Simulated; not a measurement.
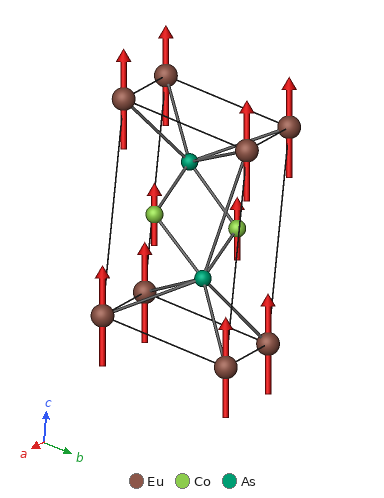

A ball-and-stick picture of a crystal structure, seen slightly off an axis. The cell (the run's own, in a reduced setting) is outlined; an atom on or near a face, edge or corner is repeated at each equivalent position. Arrows are the site magnetic moments above 0.25 μB (those induced on non-metal atoms are left out); longer means larger, and red and blue are up and down (without spin-orbit coupling the axis itself is arbitrary).

This is the state reached for EuCo$_{2}$As$_{2}$. All computed values are from DFT PBE+U, scalar-relativistic, plane waves, PAW. Settings: a 420 eV plane-wave basis, k-points about 0.22 Å⁻¹ apart, Gaussian smearing of 0.05 eV, U_eff = 6.00 eV on Eu f, collinear spins.

> Describe the spin arrangement.

Ferromagnetic (within this cell). Site moments: 1 Eu +6.9 μB and 2 Co +0.5 μB. The net spin moment of the whole cell is 8.2 μB.

The starting point was a structure type known for this compound. The cell was then strained or its atoms displaced on purpose. It was the input of a calculation with the program.

At this level of theory the run's own cell isn't at rest (force components up to 0.8 eV/Å), so its distances can differ from those at equilibrium, the more so the softer the solid, and its magnetic state may change on relaxation.

Timing: the PBE+U single point behind this (5 atoms in its input) took 35 s of wall time on 4 threads of Arm Neoverse V2, with a peak memory of 1.1 GiB. The command was `dft run input.yaml --threads 4 --pin off --max-ram 7168MiB --backend cpu --events-out ev --progress --plain --runs-dir out`. The host was shared, so the time is rough. The program was a development build.
